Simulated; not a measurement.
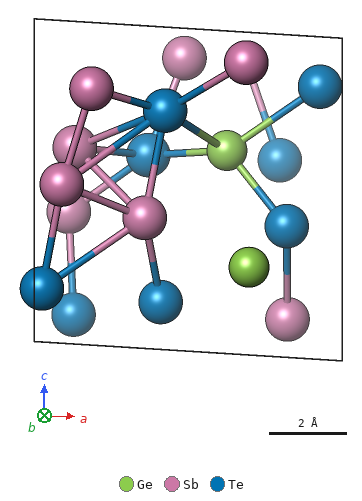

Starting frame of a dynamics run of an amorphous cell of composition GeSb$_{4}$Te$_{4}$ (18 atoms in the cell). The picture is a ball-and-stick view of the simulation cell, seen along the b axis. Bonds to atoms that aren't drawn are left out.

Method: DFT PBE, scalar-relativistic, plane waves, PAW.

Input
```yaml
crystal:
  lattice:
    - [8.020447, 0.036569, -0.258236]
    - [0.036569, 8.872817, -0.127032]
    - [-0.258236, -0.127032, 8.385919]
  atoms:
    - { symbol: Ge, position: [0.6260661941, 0.4975668742, 0.6295627756] }
    - { symbol: Ge, position: [0.6976960475, 0.0151804606, 0.2721169447] }
    - { symbol: Sb, position: [0.1322323176, 0.4333843805, 0.6094978371] }
    - { symbol: Sb, position: [0.8225002564, 0.6312731125, 0.1179578249] }
    - { symbol: Sb, position: [0.1866123719, 0.0106876128, 0.7947781878] }
    - { symbol: Sb, position: [0.6886667521, 0.0044901904, 0.9056275341] }
    - { symbol: Sb, position: [0.1127136546, 0.754354623, 0.4092074799] }
    - { symbol: Sb, position: [0.3591374021, 0.2331777528, 0.4049046636] }
    - { symbol: Sb, position: [0.4881335506, 0.6948422956, 0.907567223] }
    - { symbol: Sb, position: [0.0902273623, 0.0639956939, 0.4922446228] }
    - { symbol: Te, position: [0.4109385918, 0.400893707, 0.1468508579] }
    - { symbol: Te, position: [0.0256318978, 0.1420420814, 0.1659270092] }
    - { symbol: Te, position: [0.8200449403, 0.4534111732, 0.4067704332] }
    - { symbol: Te, position: [0.1282289149, 0.7335915681, 0.090937772] }
    - { symbol: Te, position: [0.9281173828, 0.4168659116, 0.8453556169] }
    - { symbol: Te, position: [0.7977622472, 0.9744826383, 0.609449029] }
    - { symbol: Te, position: [0.3707149919, 0.6669401614, 0.5998811109] }
    - { symbol: Te, position: [0.4254273754, 0.2007889979, 0.7410315189] }
  symmetry: { detect: false }
basis:
  ecutwfc: 320
  xc_grid: 1
kpoints:
  mp_grid: { grid: [1, 1, 1], shift: [0.25, 0.25, 0.25] }
hamiltonian:
  xc: pbe
scf:
  occupations: { method: fermi_dirac, width: 0.1896 }
  lower_state_search: "off"
  convergence: { dr2_threshold: 1.0e-05 }
output:
  forces: true
  stress: true
md:
  timestep: 3.0
  n_steps: 24
  ensemble: nvt_langevin
  friction: 0.03
  temperature: 2200.0
  initial_velocities: maxwell_boltzmann
  seed: 13247
```

Launched with:
```bash
dft run input.yaml --threads 2 --pin off --max-ram 5120MiB --backend cpu --events-out ev --progress --plain --runs-dir out
```

Predict how the run goes.

Answer. Over the second half the temperature averages 2554 K (spread ±386 K). The temperature is still climbing (1970 K in the second quarter, 2817 K in the last), so the run isn't equilibrated. The potential energy still changes at the end, so equilibrium isn't shown. The potential energy in the second half lies on average 113 meV per atom below the first frame. The mean pressure there is 6.3 GPa. In the second half of the run the atoms are, in the root-mean-square, this far from where they began (common drift taken out): Ge 0.31 Å, Sb 0.26 Å, Te 0.26 Å. The run lasts only 72 fs, too short to tell vibration from diffusion.

Along the run (each row but the first and the last is the mean over the interval that it begins):

| time (fs) | potential energy (meV/atom) | T (K) | p (GPa) |
| --- | --- | --- | --- |
| 0.0 | 0.0 | 2078 | 7.9 |
| 9.0 | 20.0 | 1832 | 8.4 |
| 18.0 | 7.5 | 1877 | 8.4 |
| 27.0 | -24.9 | 2064 | 8.0 |
| 36.0 | -58.7 | 2201 | 7.4 |
| 45.0 | -96.1 | 2315 | 6.6 |
| 54.0 | -127.6 | 2507 | 5.9 |
| 63.0 | -151.6 | 2959 | 5.6 |
| 72.0 | -164.4 | 3254 | 5.5 |

The paths of the atoms, magnified 2 times:

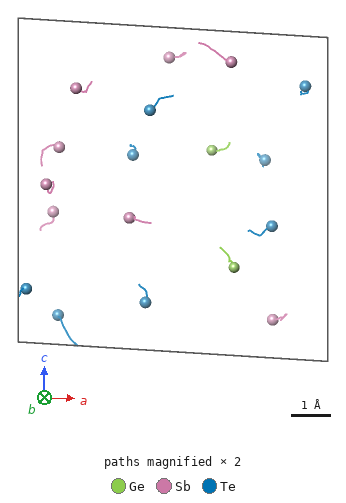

Limits of the set-up: the cutoff lies below the recommended one; the periodic images lie only 8.0 Å apart, so the values are limited by the cell's size.

Time and hardware: the PBE dynamics run behind this (18 atoms in its input) needed 3.3 min on 2 threads of Intel Xeon at 2.5 GHz (Skylake/Cascade Lake), with a peak memory of 0.76 GiB. The host was shared with other jobs. The program was a development build.
